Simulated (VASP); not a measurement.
SiO2

```xyz
12
Lattice="4.5283 0.0000 0.0000 0.0000 4.5283 0.0000 0.0000 0.0000 4.5283" Properties=species:S:1:pos:R:3 pbc="T T T"
Si    0.0000    0.0000    0.0000
Si    2.2642    2.2642    0.0000
Si    2.2642    0.0000    2.2642
Si    0.0000    2.2642    2.2642
O     1.1321    1.1321    1.1321
O     3.3963    3.3963    1.1321
O     3.3963    1.1321    3.3963
O     1.1321    3.3963    3.3963
O     3.3963    1.1321    1.1321
O     1.1321    3.3963    1.1321
O     1.1321    1.1321    3.3963
O     3.3963    3.3963    3.3963
```

Space group Fm-3m; started from the fluorite prototype, which need not be the ambient phase; computed pressure about 4 GPa in this cell.

Level of theory: DFT, PBEsol, plane waves, PAW (VASP).

The density is the valence pseudo-density of a PAW calculation; it isn't the true density close to the nuclei.

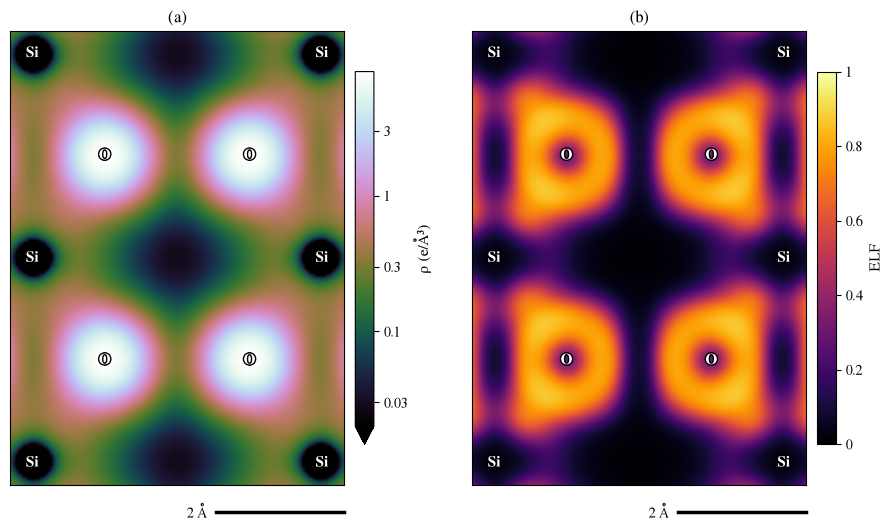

Figure 1. (a) valence charge density (pseudo); (b) ELF on the (011) plane of the conventional cell.

Interpret the plot.

Answer. The plane passes through Si and O nuclei. Si–O (1.96 Å): the density is about 0.65 e/Å³ at the midpoint; the ELF peaks at about 0.85 between the atoms. Between the atoms the lowest density in this plane is 0.03 e/Å³.

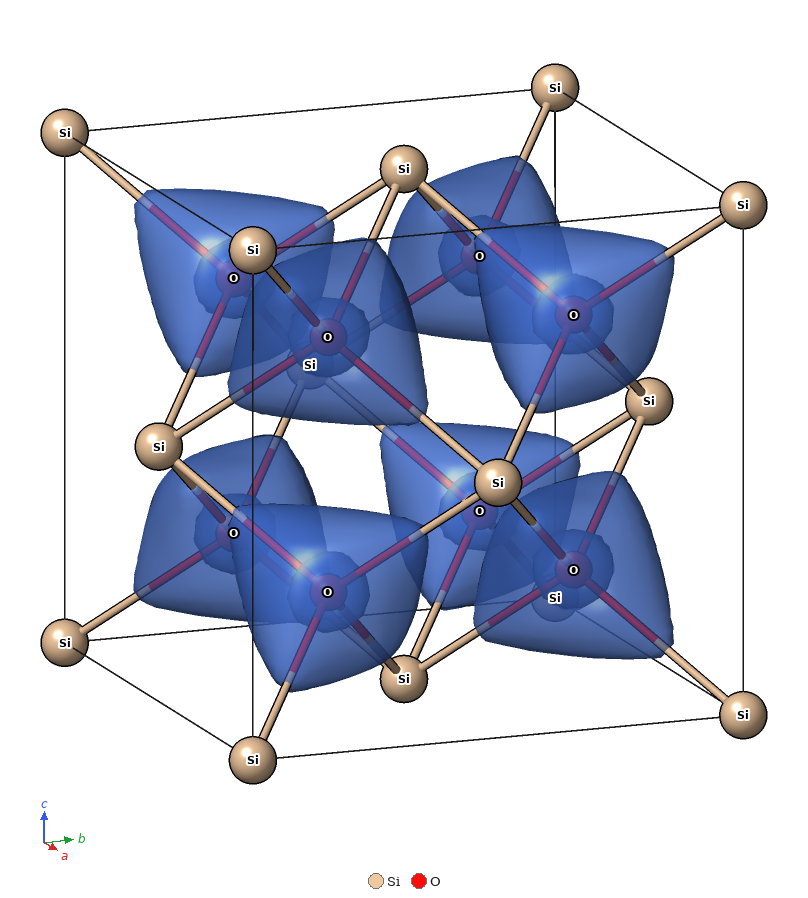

Figure 2. Isosurface of the ELF at 0.7 (blue), seen slightly off an axis. Only the valence region is drawn (cores and ρ < 0.01 e/Å³ removed). Sticks mark near contacts.

Identify the bonds, lone pairs and shells in this picture.

Answer. At this value the surface marks out eight regions on O in which the atom's valence shell and bonds are merged, counted in one cell of 12 atoms. Regions shared between cells count once.

Metal or insulator at this level of theory?

Answer. It is gapped, with a Kohn–Sham gap of 1.9 eV at the computed k-points (the band edges may lie off the mesh, which would make the gap smaller).

The PBEsol single point behind this (3 atoms in its input) took 5.3 s of wall time on one MPI rank of Intel Xeon 6975P-C. The command was `mpirun -np 1 vasp_std`. The host was shared with other jobs, which can slow a run.
